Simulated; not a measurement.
Band-structure calculation of Al$_{2}$O

- system: Al$_{2}$O (P4/mmm, 6 atoms in the cell)
- method: DFT PBE, scalar-relativistic, plane waves, PAW, no spin polarisation

The structure was made by a generator, so it may or may not be a known phase. Figures and captions count atoms from 1; the log counts them from 0 in places.

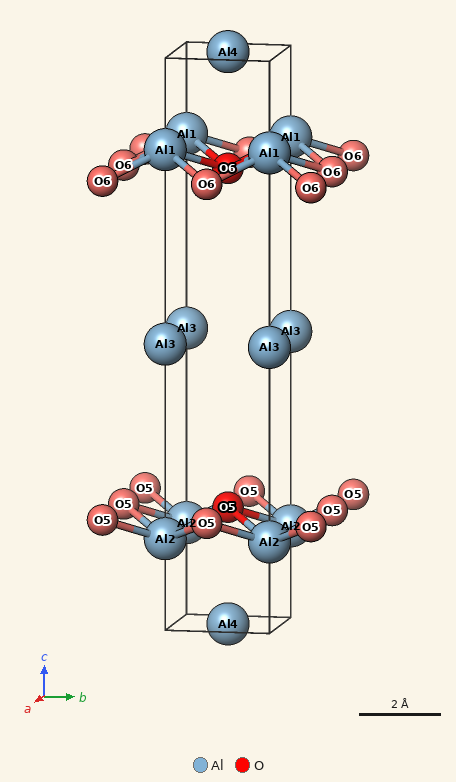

**Figure 1.** The structure as given in the input (ball-and-stick view of the cell of the calculation, seen slightly off an axis; neighbours outside the cell are drawn fainter; atoms are numbered from 1 in the order of the input).

**Input file**
```yaml
crystal:
  lattice:
    - [2.6372509622, 0.0, 0.0]
    - [0.0, 2.6372509622, 0.0]
    - [0.0, 0.0, 14.3610618467]
  atoms:
    - { symbol: Al, position: [0.0, 0.0, 0.8399385983] }
    - { symbol: Al, position: [0.0, 0.0, 0.1600614017] }
    - { symbol: Al, position: [0.0, 0.0, 0.5] }
    - { symbol: Al, position: [0.5, 0.5, 0.0] }
    - { symbol: O, position: [0.5, 0.5, 0.2039123776] }
    - { symbol: O, position: [0.5, 0.5, 0.7960876224] }
basis:
  ecutwfc: 420
kpoints:
  mp_grid: { grid: [14, 14, 4] }
  band_path:
    path:
      - [[0.0, 0.0, 0.0], [0.0, 0.5, 0.0], [0.5, 0.5, 0.0], [0.0, 0.0, 0.0], [0.0, 0.0, 0.5], [0.0, 0.5, 0.5], [0.5, 0.5, 0.5], [0.0, 0.0, 0.5]]
      - [[0.0, 0.5, 0.0], [0.0, 0.5, 0.5]]
      - [[0.5, 0.5, 0.0], [0.5, 0.5, 0.5]]
    npoints: 14
hamiltonian:
  xc: pbe
scf:
  occupations: { method: gaussian, width: 0.1 }
  n_extra_bands: 15
output:
  forces: true
  stress: true
  eigenvalues: true
  populations: true
  dos: { projected: true, de: 0.02, nscf_kmesh: { grid: [17, 17, 5] } }
  bader: true
  write_density: true
  write_potential: true
  elf: true
  volumetric_format: npy
```

Command:
```bash
dft run input.yaml --threads 1 --pin off --max-ram 2560MiB --backend cpu --events-out ev --progress --plain --runs-dir out
```

**The program's output**
```
scf.n_extra_bands = 15 over 12 filled bands (N_el = 24.0): the run solves 27 bands
Engine: dft, aarch64-unknown-linux-gnu
Pseudopotentials: kind: paw
Pseudopotential: Al, paw, valence charge 3, recommended cutoff 420 eV (normal), Al.paw
Pseudopotential: O, paw, valence charge 6, recommended cutoff 420 eV (normal), O.paw
Functional definition: PBE
  parameter kappa = 0.804
  parameter beta = 0.06672455060314922
  exchange = pbe_x(kappa = kappa, mu = beta*pi^2/3)
  correlation = pbe_c(beta = beta)
Crystal: 6 atoms, lattice volume = 99.883 Å³
Basis set: ecut = 420 eV, 1955 PW (Γ), exchange–correlation on 36×36×192 points (8 copies of the dense FFT grid, shifted against one another)
Bands: 27, of which v1, the nominal top of the filled ones, is band 12 counted from 1 (11 counted from 0)
Symmetry: 16 space group operations
Space group: P4/mmm (ITA 123), of the structure as read, at distance tolerance 4.6e-5 Å
k-points: 108 of 784
Non-local potential: Al, projectors of the file, l = 0: 2, l = 1: 2, l = 2: 1
Non-local potential: O, projectors of the file, l = 0: 2, l = 1: 2, l = 2: 1
PAW form: soft (Blöchl's): semilocal exchange-correlation on the pseudo side does not see the compensation charge
PAW one-centre angular grid: Al, 110 points (default); XC on 64 Gauss nodes
PAW one-centre angular grid: O, 110 points (default); XC on 64 Gauss nodes
Initial density: superposition of atomic densities (neutral atoms: chi_scale 0, normalization atom), corrected by the library's trained network
Initial wavefunctions: pseudopotential atomic-orbital guess
Functional: x = pbe(κ = 0.804, μ = 0.2195149727645171), c = pbe(β = 0.06672455060314922)
SCF iter   1: F=—  HF=-3286.266249 eV  |F-HF|=—  |Δ(HF+E_count)|=         —  Δρ=1.04e-2  dr2=1.72e0  ethr=1.77e-3  ⟨swp⟩=6.5  Hψ=17283  notcnv=0  defer=378
preconditioner: auto → LDOS  [metal: Δε(μ)=0.009 eV  Ē_g=11.917 eV  σ=0.100 eV  W_gap=0.05  n_scr=8 (ndim 8)  ℏωp=16.6 eV  f_vac=0.070  D(μ)=1.28/eV (n_scr^D=6)  β→1.0]
SCF iter   2: F=—  HF=-3286.113064 eV  |F-HF|=—  |Δ(HF+E_count)|=   1.53e-1  Δρ=4.30e-3  dr2=2.57e-2  ethr=1.77e-3  ⟨swp⟩=2.2  Hψ=4451  notcnv=0  defer=852
SCF iter   3: F=—  HF=-3286.110660 eV  |F-HF|=—  |Δ(HF+E_count)|=   2.40e-3  Δρ=2.30e-3  dr2=7.58e-3  ethr=1.07e-4  ⟨swp⟩=2.4  Hψ=4303  notcnv=0  defer=829
SCF iter   4: F=—  HF=-3286.109757 eV  |F-HF|=—  |Δ(HF+E_count)|=   9.03e-4  Δρ=8.89e-4  dr2=9.82e-4  ethr=3.16e-5  ⟨swp⟩=2.4  Hψ=3926  notcnv=0  defer=813
SCF iter   5: F=—  HF=-3286.109554 eV  |F-HF|=—  |Δ(HF+E_count)|=   2.03e-4  Δρ=2.49e-4  dr2=6.36e-5  ethr=4.09e-6  ⟨swp⟩=2.2  Hψ=3156  notcnv=0  defer=813
SCF iter   6: F=—  HF=-3286.109470 eV  |F-HF|=—  |Δ(HF+E_count)|=   8.37e-5  Δρ=6.15e-5  dr2=3.79e-6  ethr=2.65e-7  ⟨swp⟩=2.3  Hψ=3387  notcnv=0  defer=813
SCF iter   7: F=—  HF=-3286.109470 eV  |F-HF|=—  |Δ(HF+E_count)|=   3.21e-7  Δρ=7.95e-6  dr2=1.71e-7  ethr=1.58e-8  ⟨swp⟩=2.3  Hψ=3257  notcnv=0  defer=813
SCF iter   8: F=-3286.109470 eV  HF=-3286.109470 eV  |F-HF|=5.13e-9  |Δ(HF+E_count)|=   3.19e-8  Δρ=1.89e-6  dr2=1.15e-8  ethr=4.17e-10  ⟨swp⟩=16.7  Hψ=23102  notcnv=0
SCF 1 converged in 8 iterations: F = -3286.109470 eV  dr2 = 1.15e-8
  greatest PAW one-centre occupation: 0.863 electrons in one spin orbital (limit 2), on the O atom at site 5 (counted from 0), in its partial waves of l = 0
NSCF: frozen V_eff on 129 k-points
NSCF: frozen V_eff on 135 k-points
SCF converged after 8 iterations
Free energy (F): -3286.109470 eV
Harris-Foulkes:  -3286.109470 eV  (|F-HF|=5.13e-9)
Internal energy: -3286.103414 eV  (E = F + TS)
E sigma→0 (E₀):  -3286.106442 eV
Entropy (-TS):   -0.006056 eV (-1.009 meV/atom)
Fermi energy:    5.997764 eV
--- Per-component energies (eV) ---
  E_band       = -55.388926
  E_kinetic    = 447.895818
  E_local      = -2020.166070  (includes V_loc(G=0)·N_el)
  E_nonlocal   = 135.905214
  E_hartree    = 886.313488
  E_xc         = -307.427921
  E_vxc        = -305.407638  (∫ρ·V_xc dr)
  E_paw        = -2185.630072  (= ΣΔE_a)
  E_vpaw       = -86.247584  (= ΣTr[D̂ρ^β])
  E_aug_tail   = 0.004949  (compensation charges beyond the density's cutoff)
  E_ewald      = -242.998819
  E_smearing   = -0.006056  (= −TS)
  E_closure    = 0.000000  (closes the sum)
  Σ components = -3286.109470   (vs F -3286.109470, Δ=0.00e0)
--- Forces (eV/Å), atoms counted from 1 ---
  atom   1  Al     0.00000000     0.00000000    -0.00034848
  atom   2  Al     0.00000000     0.00000000     0.00034848
  atom   3  Al    -0.00000000     0.00000000     0.00000000
  atom   4  Al     0.00000000     0.00000000     0.00000000
  atom   5  O      0.00000000     0.00000000    -0.00364342
  atom   6  O      0.00000000     0.00000000     0.00364342
  max |Σ_I F_I| component: 4.34e-19 eV/Å
--- Stress (GPa, compression-positive) ---
        0.007411       0.000000       0.000000
        0.000000       0.007411       0.000000
        0.000000       0.000000      -0.004594
  P = ⅓ Tr σ = 0.0034 GPa (0.034 kbar)
--- Band table (eV; the first three rows and the last of 108) ---
  k-point 0: bands = ["-16.2100", "-16.2064", "-4.5352", "-2.6316", "-2.1452", "-0.2468", "0.6917", "0.6917", "0.6920", "0.6920", "2.3466", "4.3070", "6.0080", "8.2649", "9.4128", "11.0589", "12.0760", "12.5181", "12.8883", "15.2809", "15.2958", "15.2958", "15.4411", "16.1226", "16.5918", "17.5032", "17.5032"]
  k-point 1: bands = ["-16.2100", "-16.2064", "-4.5350", "-2.6378", "-2.1351", "-0.2574", "0.6917", "0.6917", "0.6919", "0.6919", "2.3777", "4.2317", "6.1238", "8.0666", "9.6904", "10.8201", "12.0760", "12.5181", "13.0875", "15.2817", "15.2958", "15.2958", "15.4403", "15.5393", "17.2709", "17.4978", "17.4978"]
  k-point 2: bands = ["-16.2100", "-16.2064", "-4.5349", "-2.6438", "-2.1252", "-0.2681", "0.6916", "0.6916", "0.6922", "0.6922", "2.4098", "4.1600", "6.2450", "7.8915", "10.0757", "10.4557", "12.0760", "12.5181", "13.2966", "15.1829", "15.2825", "15.2958", "15.2958", "15.4394", "17.4939", "17.4939", "17.5327"]
  k-point 107: bands = ["-14.1473", "-14.1468", "-2.9879", "-2.9879", "-2.9796", "-2.9796", "0.9779", "1.0197", "5.2827", "5.2827", "5.8371", "6.9656", "6.9656", "7.3266", "8.3959", "8.4627", "8.4627", "9.1185", "9.3192", "9.3763", "11.2720", "11.3014", "12.6712", "12.6712", "12.8579", "14.2268", "14.2268"]
--- Löwdin populations: 6 sites ---
  site symbol       q [e]
     0     Al      2.0454
     1     Al      2.0454
     2     Al      2.9984
     3     Al      3.0316
     4      O      6.7889
     5      O      6.7889
  spilling = 0.012559 (of n_electrons = 24.000000)
--- Bader charges: 6 sites ---
  site symbol  charge [e]  shift [e]
     0     Al      1.8096     0.0012
     1     Al      1.8096     0.0012
     2     Al     -0.0233     0.0000
     3     Al     -0.0382     0.0000
     4      O     -1.7788     0.0012
     5      O     -1.7788     0.0012
  estimated error of the sums over rays = 4.6e-4 e
```

**File bader_charges.tsv**
```
# site	symbol	x_ang	y_ang	z_ang	partial_charge_e	electrons	volume_ang3	relative_density_drop	shared_charge_e	partial_wave_shift_e
# quadrature_error_electrons = 4.6e-4
0	Al	0.0000	0.0000	12.0624	1.80956	11.19044	7.18	-	1.80956	0.00122
1	Al	0.0000	0.0000	2.2987	1.80956	11.19044	7.18	-	1.80956	0.00122
2	Al	0.0000	0.0000	7.1805	-0.02334	13.02334	34.10	-	-0.02334	0.00000
3	Al	1.3186	1.3186	0.0000	-0.03816	13.03816	15.80	-	-0.03816	0.00000
4	O	1.3186	1.3186	2.9284	-1.77882	9.77882	17.80	-	-1.77882	0.00122
5	O	1.3186	1.3186	11.4327	-1.77882	9.77882	17.80	-	-1.77882	0.00122
```

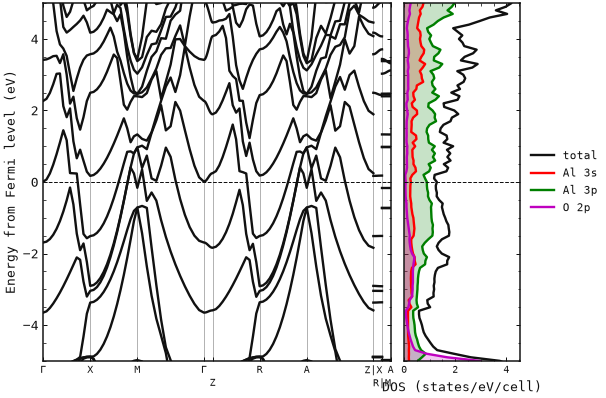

**Figure 2.** Band structure along Γ–X–M–Γ–Z–R–A–Z|X–R|M–A and density of states (projected on Löwdin-orthogonalised atomic shells), with energies from the Fermi level. Bands cross the Fermi level: a metal at this level of theory.

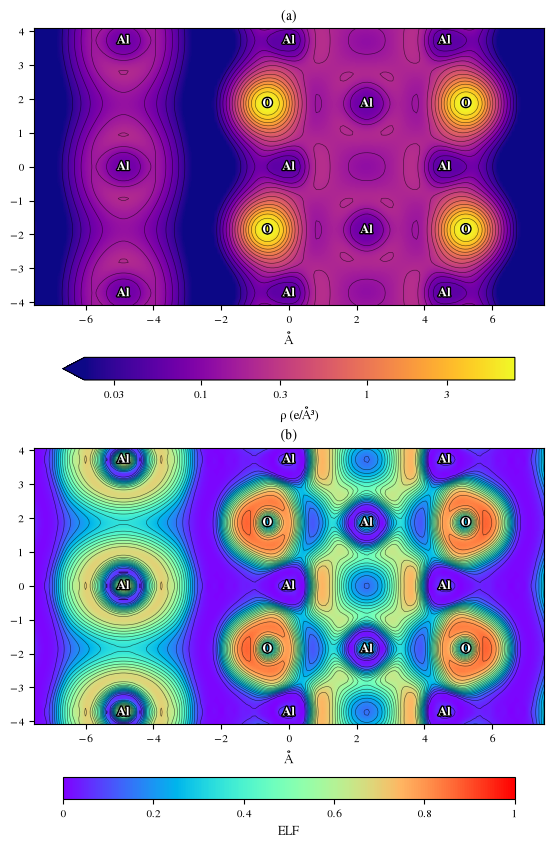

**Figure 3.** (a) valence electron density; (b) ELF on the (110) plane of the conventional cell. Atoms in the plane: Al and O. Al–O (1.97 Å): ρ is about 0.51 e/Å³ halfway; the ELF is about 0.70 at the midpoint. Away from the nuclei the density in this plane falls to 0.008 e/Å³ at its lowest. The plotted fields are those of the smooth pseudo-waves, so they aren't physical inside the PAW spheres.

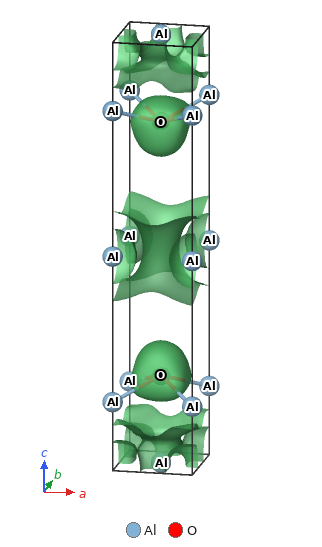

**Figure 4.** Isosurface of the electron localisation function at 0.6 (green), seen slightly off an axis. Only the valence region is drawn (cores and ρ < 0.01 e/Å³ removed). Sticks mark near contacts. The outline is the cell set on symmetry axes. Profiles from the grid: Al–O (1.97 Å): the ELF is about 0.70 at the midpoint.

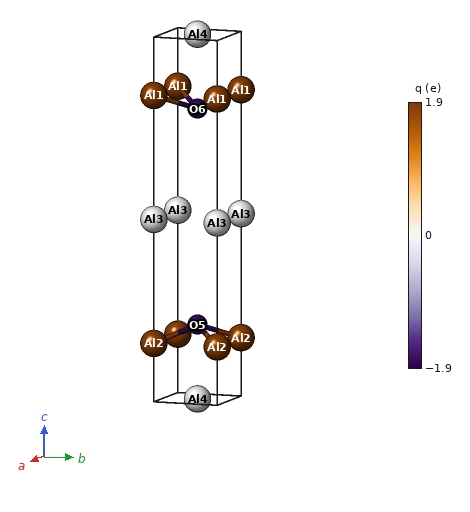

**Figure 5.** Bader charges, as the colour of each atom (ball-and-stick view of the cell of the calculation, seen slightly off an axis; atoms are numbered from 1 in the order of the input). By element: Al −0.04 to +1.81 and O −1.78 e.

**Results in brief**

| quantity | value |
| --- | --- |
| outcome | converged |
| space group (tolerance 0.01 Å) | P4/mmm (123) |
| electrons treated | 24 |
| free energy | −3286.1095 eV |
| Fermi energy | 5.998 eV |
| gap on the k-point mesh | none (metallic) |
| pressure | 0.00 GPa |
| largest force (length of the vector) | 0.004 eV/Å |
| hardware | 1 thread of Arm Neoverse V1, 24 GiB of memory available, shared host |
| wall time | 89 s |
| peak memory | 0.49 GiB |
